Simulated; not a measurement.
## What a change does: band-structure calculation on NaTaO3

System: NaTaO3 (5 atoms in the cell).
Method of the first run: DFT r2SCAN, scalar-relativistic, plane waves, PAW, no spin polarisation.

The structure was made by a generator, so it may or may not be a known phase. Text and figures count atoms from 1; the logs count them from 0 in places.

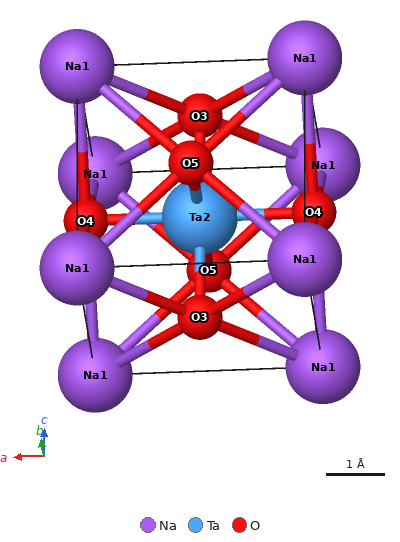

The structure (ball-and-stick view of the cell of the calculation, seen at an oblique angle; atoms are numbered from 1 in the order of the input). An atom can appear more than once, as a periodic image.

### Input, the first run
```yaml
crystal:
  lattice:
    - [3.9771625913, 0.0, 0.0]
    - [0.0, 3.9771625913, 0.0]
    - [0.0, 0.0, 3.9771625913]
  atoms:
    - { symbol: Na, position: [0.0, 0.0, 0.0] }
    - { symbol: Ta, position: [0.5, 0.5, 0.5] }
    - { symbol: O, position: [0.5, 0.5, 0.0] }
    - { symbol: O, position: [0.0, 0.5, 0.5] }
    - { symbol: O, position: [0.5, 0.0, 0.5] }
basis:
  ecutwfc: 500
kpoints:
  mp_grid: { grid: [8, 8, 8] }
  band_path: { path: [VBM, CBM], npoints: 2 }
hamiltonian:
  xc: r2scan
scf:
  occupations: { method: gaussian, width: 0.02 }
output:
  forces: false
  stress: false
  eigenvalues: true
checkpoint:
  read: start.run
  write: ck
  compress: false
  write_wavefunctions: false
  write_every: 100000
```

Launched with:
```bash
dft run input.yaml --threads 1 --pin off --max-ram 2560MiB --backend cpu --events-out ev --progress --plain --runs-dir out
```

Hardware: 1 thread of Arm Neoverse N1, 98 GiB of memory available, shared host.

### Output, shortened to warnings, some set-up lines, iterations and results (the first run)
```
Basis set: ecut = 500 eV, 1575 PW (Γ), exchange–correlation on 120×120×120 points (64 copies of the dense FFT grid, shifted against one another)
Symmetry: 48 space group operations
k-points: 35 of 512
Initial density: read from a saved state, or passed on in memory by an earlier SCF of this step, an earlier step, the calling program or the single point that the run made first
[...]
SCF iter   1: F=—  HF=-13145.230599 eV  |F-HF|=—  |Δ(HF+E_count)|=         —  Δρ=1.38e-5  dr2=4.15e-8  dr2_τ=1.25e-8  ethr=6.66e-9  ⟨swp⟩=4.0  Hψ=6783  notcnv=0
SCF iter   2: F=-13145.230599 eV  HF=-13145.230599 eV  |F-HF|=2.73e-8  |Δ(HF+E_count)|=   4.39e-8  Δρ=8.05e-6  dr2=1.58e-8  dr2_τ=3.83e-9  ethr=1.04e-10  ⟨swp⟩=4.5  Hψ=2348  …
SCF 1 converged in 2 iterations: F = -13145.230599 eV  dr2 = 1.58e-8
NSCF: frozen V_eff on 20 k-points
NSCF: frozen V_eff on 20 k-points
NSCF: frozen V_eff on 20 k-points
NSCF: frozen V_eff on 20 k-points
NSCF: frozen V_eff on 4 k-points
NSCF: frozen V_eff on 6 k-points
NSCF: frozen V_eff on 6 k-points
NSCF: frozen V_eff on 6 k-points
NSCF: frozen V_eff on 6 k-points
NSCF: frozen V_eff on 3 k-points
NSCF: frozen V_eff on 3 k-points
SCF converged after 2 iterations
Free energy (F): -13145.230599 eV
Harris-Foulkes:  -13145.230599 eV  (|F-HF|=2.73e-8)
Internal energy: -13145.230599 eV  (E = F + TS)
E sigma→0 (E₀):  -13145.230599 eV
Fermi energy:    8.344939 eV
--- Per-component energies (eV) ---
  E_band       = -464.439866
  E_kinetic    = 1012.703002
  E_local      = -3027.953344  (includes V_loc(G=0)·N_el)
  E_nonlocal   = 271.533249
  E_hartree    = 1060.380108
  E_xc         = -461.215802
  E_vxc        = -594.203179  (∫ρ·V_xc dr)
  E_paw        = -9170.564775  (= ΣΔE_a)
  E_vpaw       = -284.062183  (= ΣTr[D̂ρ^β])
  E_aug_tail   = 0.003420  (compensation charges beyond the density's cutoff)
  E_vtau       = 36.779550  (kinetic-family band-sum trace: ∫τ·v_τ [+ j·A + Jᵃ·Aᵃ] dr)
  E_ewald      = -2829.238087
  E_core_change = -0.878370  (= ΣΔE_core)
  E_smearing   = -0.000000  (= −TS)
  E_closure    = 0.000000  (closes the sum)
  Σ components = -13145.230599   (vs F -13145.230599, Δ=0.00e0)
```

The input of the second run differs as follows (lines with − go, lines with + come):
```diff
-  ecutwfc: 500
+  ecutwfc: 420
-  xc: r2scan
+  xc: pbe
```

What does this change do to the results?

The total energies belong to different methods, so their difference says nothing on which is more stable or more accurate. The gap on the mesh goes from 2.74 to 2.33 eV. The functional changes from r2SCAN to PBE. The plane waves at Γ go from 1575 to 1237. On the same kind of shared host the second run took about 0.49 times as long.

### Output, shortened to warnings, some set-up lines, iterations and results (the second run)
```
Warning: checkpoint.read: basis.xc_grid differs: saved 2, current 1 (points along each axis for each point of the dense box; where the key is left out runs that use forces, runs that use the stress, dielectric runs by a finite field, finite-displacement phonons, runs of phonons.displacement_patterns under a GGA or a meta-GGA, phonons by method: dfpt, dielectric runs by the response, runs on …
Basis set: ecut = 420 eV, 1237 PW (Γ)
Symmetry: 48 space group operations
k-points: 35 of 512
Initial density: read from a saved state, or passed on in memory by an earlier SCF of this step, an earlier step, the calling program or the single point that the run made first
[...]
SCF iter   1: F=—  HF=-13126.733759 eV  |F-HF|=—  |Δ(HF+E_count)|=         —  Δρ=2.79e-5  dr2=2.07e-7  ethr=5.44e-9  ⟨swp⟩=4.0  Hψ=6719  notcnv=0
SCF iter   2: F=-13126.733759 eV  HF=-13126.733759 eV  |F-HF|=1.84e-8  |Δ(HF+E_count)|=   9.56e-8  Δρ=1.41e-5  dr2=2.95e-8  ethr=2.50e-10  ⟨swp⟩=1.4  Hψ=2370  notcnv=0
SCF 1 converged in 2 iterations: F = -13126.733759 eV  dr2 = 2.95e-8
NSCF: frozen V_eff on 20 k-points
NSCF: frozen V_eff on 20 k-points
NSCF: frozen V_eff on 20 k-points
NSCF: frozen V_eff on 20 k-points
NSCF: frozen V_eff on 4 k-points
NSCF: frozen V_eff on 6 k-points
NSCF: frozen V_eff on 6 k-points
NSCF: frozen V_eff on 6 k-points
NSCF: frozen V_eff on 6 k-points
NSCF: frozen V_eff on 3 k-points
NSCF: frozen V_eff on 3 k-points
SCF converged after 2 iterations
Free energy (F): -13126.733759 eV
Harris-Foulkes:  -13126.733759 eV  (|F-HF|=1.84e-8)
Internal energy: -13126.733759 eV  (E = F + TS)
E sigma→0 (E₀):  -13126.733759 eV
Fermi energy:    8.539163 eV
--- Per-component energies (eV) ---
  E_band       = -422.838719
  E_kinetic    = 1009.603530
  E_local      = -3025.153023  (includes V_loc(G=0)·N_el)
  E_nonlocal   = 272.706358
  E_hartree    = 1058.230106
  E_xc         = -478.692388
  E_vxc        = -536.324159  (∫ρ·V_xc dr)
  E_paw        = -9134.197522  (= ΣΔE_a)
  E_vpaw       = -260.135229  (= ΣTr[D̂ρ^β])
  E_aug_tail   = 0.007267  (compensation charges beyond the density's cutoff)
  E_ewald      = -2829.238087
  E_smearing   = -0.000000  (= −TS)
  E_closure    = 0.000000  (closes the sum)
  Σ components = -13126.733759   (vs F -13126.733759, Δ=0.00e0)
```

### The two runs side by side

```tsv
quantity	the first run	the second run
outcome	converged	converged
free energy per atom (eV)	−2629.0461	−2625.3468
gap on the mesh (eV)	2.74	2.33
irreducible k-points	35	35
plane waves at Γ	1575	1237
wall time (shared host)	21 s	10 s
```

For both runs: Spin–orbit coupling is left out, which matters for Ta.
